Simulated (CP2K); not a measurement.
Run report: LiNbO₃, single-point calculation

The run: single-point calculation of LiNbO₃ (Pm-3m, 5 atoms in the cell). Method and program: DFT, PBE, Gaussian and plane waves, basis DZVP-MOLOPT-SR-GTH, GTH potentials (CP2K 2026.2).

The structure was built on a prototype by a generator; it need not be a known phase. The geometry comes from this level: r2SCAN (a point of a series of volumes). It belongs to a series of runs on one base structure; here: volume -6%.

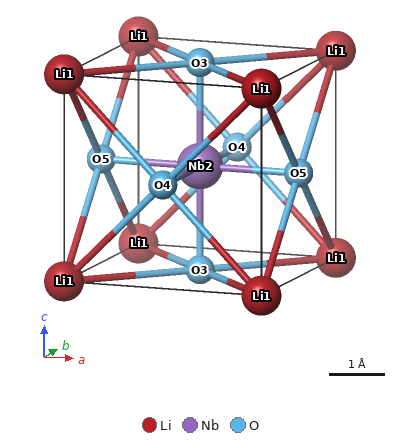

*The structure as given in the input (ball-and-stick view of the cell of the calculation, seen slightly off an axis; atoms are numbered from 1 in the order of the input). An atom can appear more than once, as a periodic image.*

**Key numbers**

- outcome: converged
- space group (tolerance 0.01 Å): Pm-3m (221)
- free energy: −3072.2210 eV
- pressure: 17.93 GPa
- largest force (length of the vector): under 0.001 eV/Å
- hardware: 2 threads of Arm Neoverse V2, 24 GiB of memory available, shared host
- wall time: 21 s (CPU time 35 s)
- peak memory: 0.35 GiB

**Notes**

The cell is under a pressure of 17.9 GPa at this level, so it is not at its equilibrium volume.

**The input**
```
&GLOBAL
 PROJECT run
 RUN_TYPE ENERGY_FORCE
 PRINT_LEVEL LOW
&END GLOBAL
&FORCE_EVAL
 METHOD QS
 STRESS_TENSOR ANALYTICAL
 &DFT
  BASIS_SET_FILE_NAME BASIS_MOLOPT
  POTENTIAL_FILE_NAME GTH_POTENTIALS
  &QS
   EXTRAPOLATION USE_GUESS
  &END QS
  &MGRID
   CUTOFF 500
   REL_CUTOFF 50
  &END MGRID
  &XC
   &XC_FUNCTIONAL PBE
   &END XC_FUNCTIONAL
  &END XC
  &KPOINTS
   SCHEME MONKHORST-PACK 5 5 5
   SYMMETRY F
   FULL_GRID F
  &END KPOINTS
  &SCF
   ADDED_MOS 11
   EPS_SCF 1e-6
   MAX_SCF 80
   &DIAGONALIZATION
   &END DIAGONALIZATION
   &MIXING
    METHOD BROYDEN_MIXING
    ALPHA 0.3
   &END MIXING
   &SMEAR
    METHOD FERMI_DIRAC
    ELECTRONIC_TEMPERATURE [K] 232
   &END SMEAR
   &PRINT
    &ITERATION_INFO
    &END ITERATION_INFO
   &END PRINT
  &END SCF
 &END DFT
 &SUBSYS
  &CELL
   A 3.85287708 0.00000000 0.00000000
   B 0.00000000 3.85287708 0.00000000
   C 0.00000000 -0.00000000 3.85287708
  &END CELL
  &COORD
   SCALED
   Li 0.00000000 -0.00000000 0.00000000
   Nb 0.50000000 0.50000000 0.50000000
   O 0.50000000 0.50000000 -0.00000000
   O 0.50000000 0.00000000 0.50000000
   O 0.00000000 0.50000000 0.50000000
  &END COORD
  &KIND Li
   BASIS_SET DZVP-MOLOPT-SR-GTH
   POTENTIAL GTH-PBE
  &END KIND
  &KIND Nb
   BASIS_SET DZVP-MOLOPT-SR-GTH
   POTENTIAL GTH-PBE
  &END KIND
  &KIND O
   BASIS_SET DZVP-MOLOPT-SR-GTH
   POTENTIAL GTH-PBE
  &END KIND
 &END SUBSYS
 &PRINT
  &STRESS_TENSOR
  &END STRESS_TENSOR
  &FORCES
  &END FORCES
 &END PRINT
&END FORCE_EVAL
```

Command:
```bash
cp2k.psmp -i run.inp
```

**What the program printed**
```
_kuypn

 CP2K| version string:                                       CP2K version 2026.2
 CP2K|            -lib tblite libvori libbqb
 CP2K| Input file name                                                   run.inp

 GLOBAL| Force Environment number                                              1
 GLOBAL| Cholesky decomposition library                                ScaLAPACK
 GLOBAL| Direct generalized diagonalization requested                          F
 GLOBAL| Matrix multiplication library                                 ScaLAPACK

 GENERATE|  Preliminary Number of Bonds generated:                             0
 GENERATE|  Achieved consistency in connectivity generation.

 *******************************************************************************
 *******************************************************************************
 **                                                                           **
 **     #####                         ##              ##                      **
 **    ##   ##            ##          ##              ##                      **
 **   ##     ##                       ##            ######                    **
 **   ##     ##  ##   ##  ##   #####  ##  ##   ####   ##    #####    #####    **
 **   ##     ##  ##   ##  ##  ##      ## ##   ##      ##   ##   ##  ##   ##   **
 **   ##  ## ##  ##   ##  ##  ##      ####     ###    ##   ######   ######    **
 **    ##  ###   ##   ##  ##  ##      ## ##      ##   ##   ##       ##        **
 **     #######   #####   ##   #####  ##  ##  ####    ##    #####   ##        **
 **           ##                                                    ##        **
 **                                                                           **
 **                                                ... make the atoms dance   **
 **                                                                           **
 **                      J. Chem. Phys. 152, 194103 (2020)                    **
 **                                                                           **
 *******************************************************************************

 TOTAL NUMBERS AND MAXIMUM NUMBERS

  Total number of            - Atomic kinds:                                   3
                             - Atoms:                                          5
                             - Shell sets:                                     5
                             - Shells:                                        27
                             - Primitive Cartesian functions:                 27
                             - Cartesian basis functions:                     79
                             - Spherical basis functions:                     71

  Maximum angular momentum of- Orbital basis functions:                        3
                             - Local part of the GTH pseudopotential:          6
                             - Non-local part of the GTH pseudopotential:      4

 SCF PARAMETERS         Density guess:                                    ATOMIC
                        --------------------------------------------------------
                        max_scf:                                              80
                        max_scf_history:                                       0
                        max_diis:                                              4
                        --------------------------------------------------------
                        eps_scf:                                        1.00E-06
                        eps_scf_history:                                0.00E+00
                        eps_diis:                                       1.00E-01
                        eps_eigval:                                     1.00E-05
                        --------------------------------------------------------
                        level_shift [a.u.]:                             0.000000
                        added MOs                                        11    0
                        --------------------------------------------------------
                        Mixing method:                            BROYDEN_MIXING
                                                charge density mixing in g-space
                        --------------------------------------------------------
                        Smear method:                                FERMI_DIRAC
                        Electronic temperature [K]:                        232.0
                        Electronic temperature [a.u.]:                  7.35E-04
                        Accuracy threshold:                             1.00E-10
                        --------------------------------------------------------
                        No outer SCF

 Extrapolation method: initial_guess

 Number of electrons:                                                         34
 Number of occupied orbitals:                                                 17
 Number of molecular orbitals:                                                28

 Number of orbital functions:                                                 71
 Number of independent orbital functions:                                     71

 SCF WAVEFUNCTION OPTIMIZATION

  ------------------------------------------------------------------------------
     1 NoMix/Diag. 0.30E+00    1.0     0.90445059      -113.0860490032 -1.13E+02
     2 Broy./Diag. 0.30E+00    1.3     0.32995159      -109.0553882122  4.03E+00
     3 Broy./Diag. 0.30E+00    1.3     0.08155877      -112.9816178847 -3.93E+00
     4 Broy./Diag. 0.30E+00    1.3     0.03524497      -113.1969172492 -2.15E-01
     5 Broy./Diag. 0.30E+00    1.3     0.02694960      -112.6871459866  5.10E-01
     6 Broy./Diag. 0.30E+00    1.3     0.00790074      -112.9053810623 -2.18E-01
     7 Broy./Diag. 0.30E+00    1.3     0.00296718      -112.9141408697 -8.76E-03
     8 Broy./Diag. 0.30E+00    1.3     0.00064847      -112.9046277014  9.51E-03
     9 Broy./Diag. 0.30E+00    1.3     0.00020917      -112.9021215129  2.51E-03
    10 Broy./Diag. 0.30E+00    1.3     0.00003978      -112.9019829357  1.39E-04
    11 Broy./Diag. 0.30E+00    1.3     0.00001617      -112.9020329709 -5.00E-05
    12 Broy./Diag. 0.30E+00    1.3     0.00000477      -112.9020484548 -1.55E-05
    13 Broy./Diag. 0.30E+00    1.3     0.00000048      -112.9020569394 -8.48E-06

  *** SCF run converged in    13 steps ***

  Electronic density on regular grids:        -33.9999999995        0.0000000005
  Core density on regular grids:               33.9999999982       -0.0000000018
  Total charge density on r-space grids:       -0.0000000014
  Total charge density g-space grids:          -0.0000000014

  Overlap energy of the core charge distribution:               0.00000000035884
  Self energy of the core charge distribution:               -234.56492755144237
  Core Hamiltonian energy:                                     59.69473783615247
  Hartree energy:                                              81.36661757508232
  Exchange-correlation energy:                                -19.39848479958104
  Electronic entropic energy:                                  -0.00000000000000
  Fermi energy:                                                 0.22444229626784

  Total energy:                                              -112.90205693942981
  Total energy (extrapolated to T->0):                       -112.90205693942981

 ENERGY| Total FORCE_EVAL ( QS ) energy [hartree]           -112.902040404428121

 FORCES| Atomic forces [hartree/bohr]
 FORCES|   Atom     x               y               z               |f|
 FORCES|      1  7.47433677E-12  7.48236144E-12  7.64859674E-12   1.30519146E-11
 FORCES|      2 -8.17192377E-09 -8.14272365E-09 -8.17287950E-09   1.41379010E-08
 FORCES|      3 -2.37502132E-10 -2.36404969E-10  7.56915689E-10   8.27777707E-10
 FORCES|      4 -2.97426035E-10  7.58966612E-10 -2.98122800E-10   8.67968760E-10
 FORCES|      5  7.55719196E-10 -2.37587738E-10 -2.36866466E-10   8.26840468E-10
 FORCES| Sum    -7.94365840E-09 -7.85026738E-09 -7.94330448E-09
 FORCES| Total atomic force                                       1.37049076E-08

 STRESS| Analytical stress tensor [bar]
 STRESS|                        x                   y                   z
 STRESS|      x        1.79329440177E+05   2.10465832960E-04   2.10463123629E-04
 STRESS|      y        2.10465832960E-04   1.79329403666E+05   2.10464113689E-04
 STRESS|      z        2.10463123629E-04   2.10464113689E-04   1.79329364935E+05
 STRESS| 1/3 Trace                                             1.79329402926E+05
 STRESS| Determinant                                           5.76706050107E+15

 STRESS| Eigenvectors and eigenvalues of the analytical stress tensor [bar]
 STRESS|                        1                   2                   3
 STRESS| Eigenvalues   1.79329364933E+05   1.79329403666E+05   1.79329440179E+05
 STRESS|      x          -0.002781910354     -0.005779246141      0.999979430433
 STRESS|      y          -0.005418529656      0.999968706797      0.005764109992
 STRESS|      z           0.999981450084      0.005402382962      0.002813138316
```
